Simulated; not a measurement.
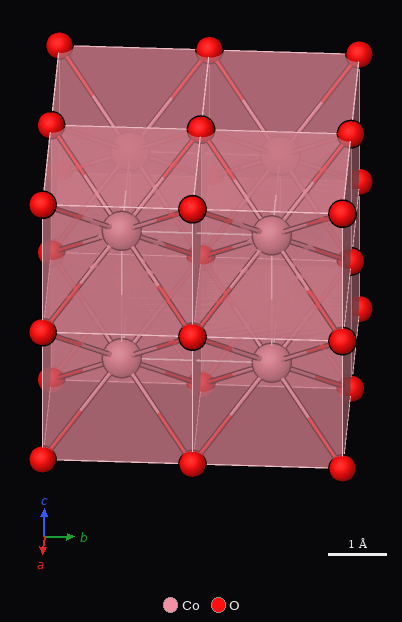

*The starting structure (polyhedral view of the cell of the calculation, seen at an oblique angle; polyhedra are completed across the faces of the cell). An atom can appear more than once, as a periodic image.*

## Geometry relaxation of CoO (part 1 of 2)

System: CoO (Pm-3m, 2 atoms in the cell).
Method: DFT r2SCAN+U, scalar-relativistic, plane waves, PAW, Ueff = 3.32 eV on Co d, no spin polarisation.

The structure was built on a prototype by a generator; it need not be a known phase. It belongs to a series of runs on one base structure; here: no spin polarisation.

### Input file
```yaml
crystal:
  lattice:
    - [2.6314420519, 0.0, 0.0]
    - [0.0, 2.6314420519, 0.0]
    - [0.0, 0.0, 2.6314420519]
  atoms:
    - { symbol: Co, position: [0.0, 0.0, 0.0] }
    - { symbol: O, position: [0.5, 0.5, 0.5] }
basis:
  ecutwfc: 500
kpoints:
  mp_grid: { grid: [10, 10, 10] }
hamiltonian:
  xc: r2scan
  hubbard: { sites: [{ species: Co, l: d, u_eff: 3.32 }] }
scf:
  occupations: { method: gaussian, width: 0.02 }
output:
  forces: true
  stress: true
  eigenvalues: true
  write_density: true
  write_potential: true
  elf: true
  volumetric_format: npy
relax:
  adjacent_minimum: "off"
  f_tol: 0.01
  max_steps: 60
  cell: { stress_tol: 0.05 }
```

Run as:
```bash
dft run input.yaml --threads 1 --pin off --max-ram 2560MiB --backend cpu --events-out ev --progress --plain --runs-dir out
```

### Log
```
Co: projections on atomic orbitals take those of the free atom [Ne] 3s2 3p6 3d7 4s2, of charge +0.00 (hamiltonian.pseudopotentials.projection_atoms); the dataset's partial waves leave at most 1.4e-6 of an orbital's norm unspanned inside its sphere
O: projections on atomic orbitals take those of the free atom [He] 2s2 2p4, of charge +0.00 (hamiltonian.pseudopotentials.projection_atoms); the dataset's partial waves leave at most 1.9e-8 of an orbital's norm unspanned inside its sphere
Engine: dft, x86_64-unknown-linux-gnu
Pseudopotentials: kind: paw
Pseudopotential: Co, paw, valence charge 17, recommended cutoff 500 eV (meta_gga), Co.paw
Pseudopotential: O, paw, valence charge 6, recommended cutoff 500 eV (meta_gga), O.paw
Functional definition: r2SCAN
  parameter k0 = 0.174
  parameter k1 = 0.065
  parameter a1 = 4.9479
  exchange = r2scan_x(k0 = k0, k1 = k1, a1 = a1)
  correlation = r2scan_c
Crystal: 2 atoms, lattice volume = 18.221 Å³
Basis set: ecut = 500 eV, 461 PW (Γ), exchange–correlation on 80×80×80 points (64 copies of the dense FFT grid, shifted against one another)
Bands: 16, of which v1, the nominal top of the filled ones, is band 12 counted from 1 (11 counted from 0)
Symmetry: 48 space group operations
Space group: Pm-3m (ITA 221), of the structure as read, at distance tolerance 2.6e-5 Å
k-points: 56 of 1000
Non-local potential: Co, projectors of the file, l = 0: 3, l = 1: 2, l = 2: 3, l = 3: 1
Non-local potential: O, projectors of the file, l = 0: 2, l = 1: 2, l = 2: 1
PAW form: soft (Blöchl's): semilocal exchange-correlation on the pseudo side does not see the compensation charge
PAW frozen core: Co, regenerated for the run's functional (the file was generated under x = pbe(κ = 0.804, μ = 0.2195149727645171), c = pbe(β = 0.06672455060314922))
PAW frozen core: O, regenerated for the run's functional (the file was generated under x = pbe(κ = 0.804, μ = 0.2195149727645171), c = pbe(β = 0.06672455060314922))
PAW one-centre angular grid: Co, 590 points (default); XC on 160 Gauss nodes
PAW one-centre angular grid: O, 302 points (default); XC on 160 Gauss nodes
Initial density: superposition of atomic densities (chi_scale 0.1, normalization cell, long waves kept (reshape's long-wave potential 0.00 eV rms))
Initial wavefunctions: pseudopotential atomic-orbital guess
Functional: x = r2scan, c = r2scan; τ floored in thin density (d = 2e-4 eV/Å³)
SCF iter   1: F=—  HF=-5701.269970 eV  |F-HF|=—  |Δ(HF+E_count)|=         —  Δρ=6.97e-1  dr2=7.62e1  dr2_τ=1.53e0  ethr=3.10e-3  ⟨swp⟩=5.0  Hψ=3994  notcnv=0
preconditioner: auto → none  [insulator: Δε(μ)=0.048 eV  Ē_g=13.536 eV  σ=0.020 eV  W_gap=0.73  n_scr=6 (ndim 8)  ℏωp=33.7 eV  f_vac=0.000  D(μ)=1.22/eV (n_scr^D=18)  ε∞_Penn≈7.2]
SCF iter   2: F=—  HF=-5751.676879 eV  |F-HF|=—  |Δ(HF+E_count)|=    5.04e1  Δρ=1.56e0  dr2=3.15e2  dr2_τ=1.17e1  ethr=3.10e-3  ⟨swp⟩=4.4  Hψ=3255  notcnv=0  defer=32  recentre
SCF iter   3: F=—  HF=-5695.788623 eV  |F-HF|=—  |Δ(HF+E_count)|=    5.59e1  Δρ=2.68e-1  dr2=1.10e1  dr2_τ=7.71e-1  ethr=3.10e-3  ⟨swp⟩=4.0  Hψ=2837  notcnv=0  defer=35
SCF iter   4: F=—  HF=-5694.711949 eV  |F-HF|=—  |Δ(HF+E_count)|=    1.08e0  Δρ=1.77e-1  dr2=4.69e0  dr2_τ=1.83e-1  ethr=3.10e-3  ⟨swp⟩=2.9  Hψ=1786  notcnv=0  defer=24
SCF iter   5: F=—  HF=-5694.546460 eV  |F-HF|=—  |Δ(HF+E_count)|=   1.65e-1  Δρ=1.13e-1  dr2=2.08e0  dr2_τ=7.38e-2  ethr=3.10e-3  ⟨swp⟩=3.1  Hψ=2081  notcnv=0  defer=28
SCF iter   6: F=—  HF=-5694.529611 eV  |F-HF|=—  |Δ(HF+E_count)|=   1.68e-2  Δρ=5.97e-2  dr2=6.73e-1  dr2_τ=2.27e-2  ethr=3.10e-3  ⟨swp⟩=2.1  Hψ=1543  notcnv=0  defer=33
SCF iter   7: F=—  HF=-5694.504222 eV  |F-HF|=—  |Δ(HF+E_count)|=   2.54e-2  Δρ=5.15e-2  dr2=4.66e-1  dr2_τ=1.35e-2  ethr=2.93e-3  ⟨swp⟩=1.9  Hψ=1027  notcnv=0  defer=30
SCF iter   8: F=—  HF=-5694.466107 eV  |F-HF|=—  |Δ(HF+E_count)|=   3.81e-2  Δρ=2.81e-2  dr2=1.39e-1  dr2_τ=4.38e-3  ethr=2.03e-3  ⟨swp⟩=2.0  Hψ=1027  notcnv=0  defer=30
SCF iter   9: F=—  HF=-5694.453612 eV  |F-HF|=—  |Δ(HF+E_count)|=   1.25e-2  Δρ=9.05e-3  dr2=1.54e-2  dr2_τ=6.02e-4  ethr=6.04e-4  ⟨swp⟩=1.9  Hψ=1469  notcnv=0  defer=30
SCF iter  10: F=—  HF=-5694.452429 eV  |F-HF|=—  |Δ(HF+E_count)|=   1.18e-3  Δρ=3.43e-3  dr2=1.63e-3  dr2_τ=4.47e-5  ethr=6.67e-5  ⟨swp⟩=2.0  Hψ=1117  notcnv=0  defer=30
SCF iter  11: F=—  HF=-5694.452320 eV  |F-HF|=—  |Δ(HF+E_count)|=   1.09e-4  Δρ=1.05e-3  dr2=1.80e-4  dr2_τ=4.98e-6  ethr=7.08e-6  ⟨swp⟩=2.0  Hψ=1047  notcnv=0  defer=30
SCF iter  12: F=—  HF=-5694.452299 eV  |F-HF|=—  |Δ(HF+E_count)|=   2.05e-5  Δρ=3.71e-4  dr2=2.17e-5  dr2_τ=6.66e-7  ethr=7.82e-7  ⟨swp⟩=1.0  Hψ=866  notcnv=0  defer=30
SCF iter  13: F=—  HF=-5694.452301 eV  |F-HF|=—  |Δ(HF+E_count)|=   1.35e-6  Δρ=4.04e-5  dr2=2.88e-7  dr2_τ=4.26e-9  ethr=9.45e-8  ⟨swp⟩=1.0  Hψ=867  notcnv=0  defer=30
SCF iter  14: F=-5694.452301 eV  HF=-5694.452301 eV  |F-HF|=7.33e-9  |Δ(HF+E_count)|=   2.45e-8  Δρ=7.37e-6  dr2=9.44e-9  dr2_τ=2.97e-10  ethr=4.35e-10  ⟨swp⟩=9.8  Hψ=6054  notcnv=0
SCF 1 converged in 14 iterations: F = -5694.452301 eV  dr2 = 9.44e-9
  greatest PAW one-centre occupation: 1.005 electrons in one spin orbital (limit 2), on the Co atom at site 0 (counted from 0), in its partial waves of l = 1
relax step   1: F+E_penalty+E_count = -5694.45230050 eV  Δ(F+E_penalty+E_count) = +0.000e0 eV  max|allowed force component| = 8.645e-30 eV/Å  Δτ_max = 0.0000 Å  P = -21.613 GPa  Ω = 18.221 Å³  (14 SCF iters, dr2 threshold 1.00e-7 eV, accepted)
Crystal: 2 atoms, lattice volume = 17.097 Å³
Initial density: handed on by an earlier stage of this run
Initial wavefunctions: those handed on with the density
iter 1 solved again at ethr=3.97e-4 eV; its pass at ethr=3.10e-3 eV (dr2=9.13e-2 eV) is discarded
SCF iter   1: F=—  HF=-5694.483039 eV  |F-HF|=—  |Δ(HF+E_count)|=         —  Δρ=2.24e-2  dr2=9.10e-2  dr2_τ=1.45e-1  ethr=3.97e-4  ⟨swp⟩=1.0  Hψ=5376  notcnv=0
preconditioner: auto → none  [insulator: Δε(μ)=0.040 eV  Ē_g=13.406 eV  σ=0.020 eV  W_gap=0.80  n_scr=6 (ndim 8)  ℏωp=34.8 eV  f_vac=0.000  D(μ)=2.14/eV (n_scr^D=26)  ε∞_Penn≈7.7]
SCF iter   2: F=—  HF=-5694.643277 eV  |F-HF|=—  |Δ(HF+E_count)|=   1.60e-1  Δρ=6.28e-2  dr2=5.39e-1  dr2_τ=3.19e-2  ethr=3.96e-4  ⟨swp⟩=3.0  Hψ=1773  notcnv=0  recentre
SCF iter   3: F=—  HF=-5694.569768 eV  |F-HF|=—  |Δ(HF+E_count)|=   7.35e-2  Δρ=4.10e-3  dr2=1.57e-3  dr2_τ=2.92e-4  ethr=3.96e-4  ⟨swp⟩=3.1  Hψ=1821  notcnv=0  defer=29
SCF iter   4: F=—  HF=-5694.569905 eV  |F-HF|=—  |Δ(HF+E_count)|=   1.37e-4  Δρ=1.54e-3  dr2=1.56e-4  dr2_τ=4.69e-5  ethr=6.83e-6  ⟨swp⟩=2.0  Hψ=1498  notcnv=0  defer=29
SCF iter   5: F=—  HF=-5694.570036 eV  |F-HF|=—  |Δ(HF+E_count)|=   1.31e-4  Δρ=8.78e-4  dr2=1.43e-4  dr2_τ=9.83e-6  ethr=6.79e-7  ⟨swp⟩=2.5  Hψ=1507  notcnv=0  defer=29
SCF iter   6: F=—  HF=-5694.570053 eV  |F-HF|=—  |Δ(HF+E_count)|=   1.61e-5  Δρ=5.60e-4  dr2=5.52e-5  dr2_τ=2.50e-6  ethr=6.21e-7  ⟨swp⟩=1.0  Hψ=867  notcnv=0  defer=29
SCF iter   7: F=—  HF=-5694.570044 eV  |F-HF|=—  |Δ(HF+E_count)|=   8.44e-6  Δρ=1.36e-4  dr2=3.10e-6  dr2_τ=2.13e-7  ethr=2.40e-7  ⟨swp⟩=1.6  Hψ=1105  notcnv=0  defer=29
SCF iter   8: F=-5694.570044 eV  HF=-5694.570044 eV  |F-HF|=1.25e-7  |Δ(HF+E_count)|=   4.21e-7  Δρ=3.35e-5  dr2=1.73e-7  dr2_τ=1.78e-8  ethr=8.70e-10  ⟨swp⟩=7.8  Hψ=5753  notcnv=0
SCF 2 converged in 8 iterations: F = -5694.570044 eV  dr2 = 1.73e-7
relax step   2: F+E_penalty+E_count = -5694.57004361 eV  Δ(F+E_penalty+E_count) = -1.177e-1 eV  max|allowed force component| = 2.498e-30 eV/Å  Δτ_max = 0.0000 Å  P = -10.745 GPa  Ω = 17.097 Å³  energy of the carried Pulay correction = +1.734e-3 eV  (8 SCF iters, dr2 threshold 2.00e-7 eV, accepted)
Crystal: 2 atoms, lattice volume = 16.115 Å³
Basis set: ecut = 500 eV, 437 PW (Γ), exchange–correlation on 80×80×80 points (64 copies of the dense FFT grid, shifted against one another)
iter 1 solved again at ethr=2.73e-4 eV; its pass at ethr=3.10e-3 eV (dr2=6.27e-2 eV) is discarded
SCF iter   1: F=—  HF=-5694.520014 eV  |F-HF|=—  |Δ(HF+E_count)|=         —  Δρ=1.93e-2  dr2=6.25e-2  dr2_τ=1.28e-1  ethr=2.73e-4  ⟨swp⟩=1.0  Hψ=5379  notcnv=0
preconditioner: auto → none  [insulator: Δε(μ)=0.026 eV  Ē_g=14.003 eV  σ=0.020 eV  W_gap=0.58  n_scr=6 (ndim 8)  ℏωp=35.8 eV  f_vac=0.000  D(μ)=1.83/eV (n_scr^D=26)  ε∞_Penn≈7.5]
SCF iter   2: F=—  HF=-5694.642655 eV  |F-HF|=—  |Δ(HF+E_count)|=   1.23e-1  Δρ=4.97e-2  dr2=3.13e-1  dr2_τ=1.95e-2  ethr=2.72e-4  ⟨swp⟩=3.0  Hψ=1772  notcnv=0  recentre
SCF iter   3: F=—  HF=-5694.597689 eV  |F-HF|=—  |Δ(HF+E_count)|=   4.50e-2  Δρ=3.89e-3  dr2=1.36e-3  dr2_τ=2.11e-4  ethr=2.72e-4  ⟨swp⟩=3.0  Hψ=1795  notcnv=0  defer=29
SCF iter   4: F=—  HF=-5694.597858 eV  |F-HF|=—  |Δ(HF+E_count)|=   1.69e-4  Δρ=1.23e-3  dr2=9.49e-5  dr2_τ=3.19e-5  ethr=5.90e-6  ⟨swp⟩=2.0  Hψ=1503  notcnv=0  defer=29
SCF iter   5: F=—  HF=-5694.597971 eV  |F-HF|=—  |Δ(HF+E_count)|=   1.13e-4  Δρ=9.33e-4  dr2=1.44e-4  dr2_τ=9.01e-6  ethr=4.13e-7  ⟨swp⟩=2.3  Hψ=1409  notcnv=0  defer=29
SCF iter   6: F=—  HF=-5694.597960 eV  |F-HF|=—  |Δ(HF+E_count)|=   1.06e-5  Δρ=4.51e-4  dr2=3.08e-5  dr2_τ=1.57e-6  ethr=4.13e-7  ⟨swp⟩=1.0  Hψ=867  notcnv=0  defer=29
SCF iter   7: F=—  HF=-5694.597955 eV  |F-HF|=—  |Δ(HF+E_count)|=   5.18e-6  Δρ=1.17e-4  dr2=2.00e-6  dr2_τ=9.68e-8  ethr=1.34e-7  ⟨swp⟩=1.4  Hψ=939  notcnv=0  defer=29
SCF iter   8: F=-5694.597955 eV  HF=-5694.597955 eV  |F-HF|=1.16e-7  |Δ(HF+E_count)|=   3.17e-7  Δρ=3.22e-5  dr2=1.58e-7  dr2_τ=1.23e-8  ethr=8.70e-10  ⟨swp⟩=7.5  Hψ=5735  notcnv=0
SCF 3 converged in 8 iterations: F = -5694.597955 eV  dr2 = 1.58e-7
relax step   3: F+E_penalty+E_count = -5694.59795482 eV  Δ(F+E_penalty+E_count) = -2.791e-2 eV  max|allowed force component| = 8.546e-31 eV/Å  Δτ_max = 0.0000 Å  P = +2.936 GPa  Ω = 16.115 Å³  energy of the carried Pulay correction = +3.341e-3 eV  (8 SCF iters, dr2 threshold 2.00e-7 eV, accepted)
Crystal: 2 atoms, lattice volume = 16.316 Å³
iter 1 solved again at ethr=1.27e-5 eV; its pass at ethr=3.10e-3 eV (dr2=2.92e-3 eV) is discarded
SCF iter   1: F=—  HF=-5694.596164 eV  |F-HF|=—  |Δ(HF+E_count)|=         —  Δρ=3.97e-3  dr2=2.67e-3  dr2_τ=5.86e-3  ethr=1.27e-5  ⟨swp⟩=1.9  Hψ=4615  notcnv=0
preconditioner: auto → none  [metal: Δε(μ)=0.018 eV  Ē_g=13.876 eV  σ=0.020 eV  W_gap=0.46  n_scr=6 (ndim 8)  ℏωp=35.6 eV  f_vac=0.000  D(μ)=3.33/eV (n_scr^D=80)]
SCF iter   2: F=—  HF=-5694.601216 eV  |F-HF|=—  |Δ(HF+E_count)|=   5.05e-3  Δρ=1.04e-2  dr2=1.38e-2  dr2_τ=8.44e-4  ethr=1.16e-5  ⟨swp⟩=3.0  Hψ=1678  notcnv=0  recentre
SCF iter   3: F=—  HF=-5694.599262 eV  |F-HF|=—  |Δ(HF+E_count)|=   1.95e-3  Δρ=8.35e-4  dr2=6.83e-5  dr2_τ=7.74e-6  ethr=1.16e-5  ⟨swp⟩=2.7  Hψ=1506  notcnv=0
SCF iter   4: F=—  HF=-5694.599280 eV  |F-HF|=—  |Δ(HF+E_count)|=   1.82e-5  Δρ=3.68e-4  dr2=1.41e-5  dr2_τ=2.69e-6  ethr=2.97e-7  ⟨swp⟩=2.0  Hψ=1385  notcnv=0
SCF iter   5: F=—  HF=-5694.599283 eV  |F-HF|=—  |Δ(HF+E_count)|=   2.14e-6  Δρ=3.34e-4  dr2=1.61e-5  dr2_τ=1.32e-6  ethr=6.12e-8  ⟨swp⟩=1.9  Hψ=1365  notcnv=0
SCF iter   6: F=—  HF=-5694.599280 eV  |F-HF|=—  |Δ(HF+E_count)|=   2.68e-6  Δρ=1.05e-4  dr2=1.40e-6  dr2_τ=1.19e-7  ethr=6.12e-8  ⟨swp⟩=1.0  Hψ=899  notcnv=0
SCF iter   7: F=-5694.599280 eV  HF=-5694.599280 eV  |F-HF|=8.56e-8  |Δ(HF+E_count)|=   2.79e-7  Δρ=2.99e-5  dr2=1.20e-7  dr2_τ=1.08e-8  ethr=8.70e-10  ⟨swp⟩=6.0  Hψ=5353  notcnv=0
SCF 4 converged in 7 iterations: F = -5694.599280 eV  dr2 = 1.20e-7
relax step   4: F+E_penalty+E_count = -5694.59927951 eV  Δ(F+E_penalty+E_count) = -1.325e-3 eV  max|allowed force component| = 5.259e-31 eV/Å  Δτ_max = 0.0000 Å  P = -0.253 GPa  Ω = 16.316 Å³  energy of the carried Pulay correction = +3.004e-3 eV  (7 SCF iters, dr2 threshold 2.00e-7 eV, accepted)
Crystal: 2 atoms, lattice volume = 16.300 Å³
iter 1 solved again at ethr=7.56e-8 eV; its pass at ethr=3.10e-3 eV (dr2=1.74e-5 eV) is discarded
SCF iter   1: F=—  HF=-5694.599299 eV  |F-HF|=—  |Δ(HF+E_count)|=         —  Δρ=3.10e-4  dr2=1.58e-5  dr2_τ=3.73e-5  ethr=7.56e-8  ⟨swp⟩=2.0  Hψ=4404  notcnv=0
preconditioner: auto → none  [insulator: Δε(μ)=0.022 eV  Ē_g=13.889 eV  σ=0.020 eV  W_gap=0.57  n_scr=6 (ndim 8)  ℏωp=35.6 eV  f_vac=0.000  D(μ)=3.00/eV (n_scr^D=56)  ε∞_Penn≈7.6]
SCF iter   2: F=—  HF=-5694.599331 eV  |F-HF|=—  |Δ(HF+E_count)|=   3.23e-5  Δρ=7.94e-4  dr2=8.08e-5  dr2_τ=4.83e-6  ethr=6.85e-8  ⟨swp⟩=2.0  Hψ=1301  notcnv=0  recentre
SCF iter   3: F=—  HF=-5694.599319 eV  |F-HF|=—  |Δ(HF+E_count)|=   1.15e-5  Δρ=7.17e-5  dr2=4.83e-7  dr2_τ=5.12e-8  ethr=6.85e-8  ⟨swp⟩=2.1  Hψ=1156  notcnv=0
SCF iter   4: F=—  HF=-5694.599320 eV  |F-HF|=—  |Δ(HF+E_count)|=   8.06e-8  Δρ=3.81e-5  dr2=1.71e-7  dr2_τ=2.87e-8  ethr=6.96e-10  ⟨swp⟩=8.9  Hψ=5992  notcnv=0
SCF iter   5: F=—  HF=-5694.599320 eV  |F-HF|=—  |Δ(HF+E_count)|=   4.11e-9  Δρ=3.24e-5  dr2=1.70e-7  dr2_τ=6.88e-9  ethr=6.96e-10  ⟨swp⟩=6.9  Hψ=4558  notcnv=0
SCF iter   6: F=-5694.599320 eV  HF=-5694.599320 eV  |F-HF|=3.59e-8  |Δ(HF+E_count)|=   1.82e-8  Δρ=1.73e-5  dr2=4.51e-8  dr2_τ=2.08e-9  ethr=6.96e-10  ⟨swp⟩=5.8  Hψ=4564  notcnv=0
SCF 5 converged in 6 iterations: F = -5694.599320 eV  dr2 = 4.51e-8
relax step   5: F+E_penalty+E_count = -5694.59931952 eV  Δ(F+E_penalty+E_count) = -4.000e-5 eV  max|allowed force component| = 3.484e-30 eV/Å  Δτ_max = 0.0000 Å  P = -0.006 GPa  Ω = 16.300 Å³  energy of the carried Pulay correction = +3.031e-3 eV  (6 SCF iters, dr2 threshold 1.60e-7 eV, accepted)
Initial wavefunctions: pseudopotential atomic-orbital guess (no wavefunctions were taken with the density)
iter 1 solved again at ethr=3.50e-8 eV; its pass at ethr=3.10e-3 eV (dr2=8.04e-6 eV) is discarded
SCF iter   1: F=—  HF=-5694.596509 eV  |F-HF|=—  |Δ(HF+E_count)|=         —  Δρ=5.42e-4  dr2=8.63e-6  dr2_τ=2.13e-5  ethr=3.50e-8  ⟨swp⟩=3.0  Hψ=6605  notcnv=0
preconditioner: auto → none  [insulator: Δε(μ)=0.022 eV  Ē_g=13.888 eV  σ=0.020 eV  W_gap=0.56  n_scr=6 (ndim 8)  ℏωp=35.6 eV  f_vac=0.000  D(μ)=3.02/eV (n_scr^D=56)  ε∞_Penn≈7.6]
SCF iter   2: F=—  HF=-5694.596519 eV  |F-HF|=—  |Δ(HF+E_count)|=   1.03e-5  Δρ=4.55e-4  dr2=1.52e-5  dr2_τ=2.38e-6  ethr=3.50e-8  ⟨swp⟩=2.0  Hψ=1484  notcnv=0
SCF iter   3: F=—  HF=-5694.596548 eV  |F-HF|=—  |Δ(HF+E_count)|=   2.86e-5  Δρ=1.17e-3  dr2=1.68e-4  dr2_τ=6.66e-6  ethr=3.50e-8  ⟨swp⟩=2.0  Hψ=1542  notcnv=0  recentre
SCF iter   4: F=—  HF=-5694.596528 eV  |F-HF|=—  |Δ(HF+E_count)|=   2.05e-5  Δρ=8.38e-5  dr2=7.37e-7  dr2_τ=2.22e-7  ethr=3.50e-8  ⟨swp⟩=2.0  Hψ=1542  notcnv=0
SCF iter   5: F=—  HF=-5694.596523 eV  |F-HF|=—  |Δ(HF+E_count)|=   4.68e-6  Δρ=2.16e-5  dr2=1.02e-8  dr2_τ=1.53e-8  ethr=3.20e-9  ⟨swp⟩=1.0  Hψ=896  notcnv=0
SCF iter   6: F=—  HF=-5694.596523 eV  |F-HF|=—  |Δ(HF+E_count)|=   2.45e-8  Δρ=1.98e-6  dr2=1.93e-10  dr2_τ=3.78e-11  ethr=4.41e-11  ⟨swp⟩=2.0  Hψ=1538  notcnv=0
SCF iter   7: F=-5694.596523 eV  HF=-5694.596523 eV  |F-HF|=9.09e-13  |Δ(HF+E_count)|=  8.55e-11  Δρ=5.60e-7  dr2=8.40e-12  dr2_τ=6.28e-12  ethr=1.00e-12  ⟨swp⟩=4.1  Hψ=4216  notcnv=0
SCF 6 converged in 7 iterations: F = -5694.596523 eV  dr2 = 8.40e-12
```

Run time: the r2SCAN+U cell relaxation behind this (2 atoms in its input) took 10 s of wall time on one thread of AMD EPYC 9R45 (Zen 5), with a peak memory of 0.41 GiB. The host was shared, and the program was a development build.
